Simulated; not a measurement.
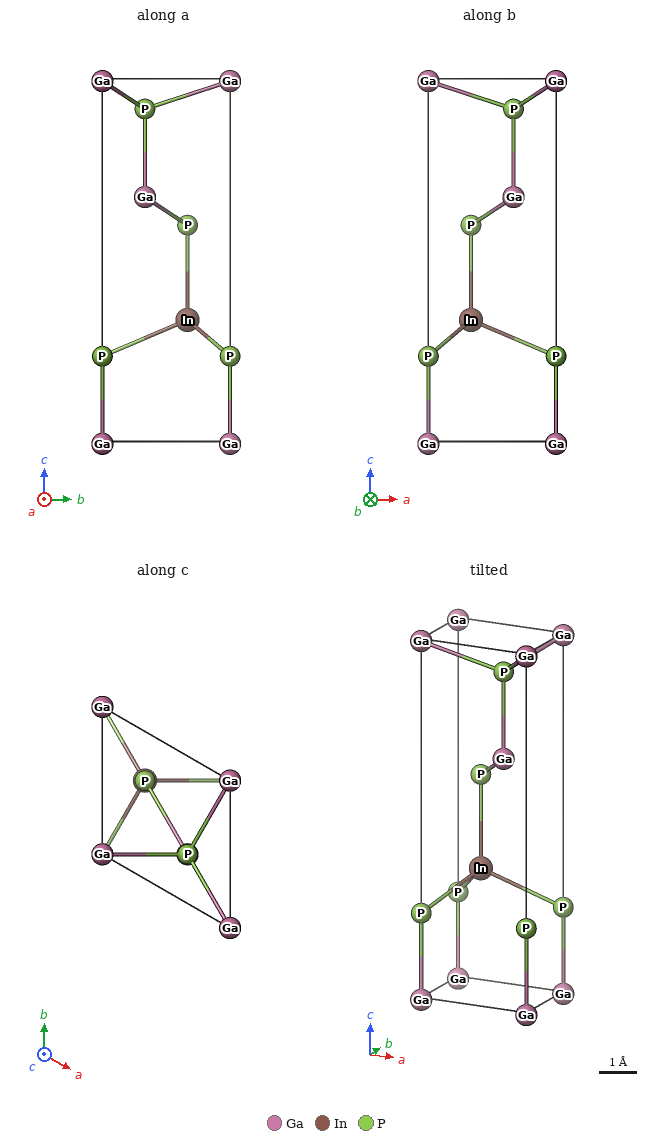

A ball-and-stick rendering, viewed along the a axis, along the b axis, along the c axis and slightly off an axis. The conventional unit cell is drawn as a box.

Lattice parameters: a = 3.998 Å, b = 3.998 Å, c = 9.837 Å, α = 90.00°, β = 90.00°, γ = 120.00°.

Question: Transcribe the picture into a table of Wyckoff sites, with free fractional coordinates to two decimals.

Answer: Space group P3m1 (No. 156).
```csv
atom,site,x,y,z
Ga,1a,0.00,0.00,0.99
Ga,1c,0.6667,0.3333,0.67
In,1b,0.3333,0.6667,0.33
P,1c,0.6667,0.3333,0.92
P,1b,0.3333,0.6667,0.60
P,1a,0.00,0.00,0.23
```

It derives from a structure type filled with these elements by a generator (whether the compound takes this form wasn't checked). The geometry is the end of a relaxation with DFT, PBE, plane waves, PAW.

Timing: the PBE relaxation behind this (6 atoms in its input) took 75 s (wall time) on 2 threads of AMD EPYC 7R13 (Zen 3), with a peak memory of 0.7 GiB. The host was shared with other jobs. The program was a development build.
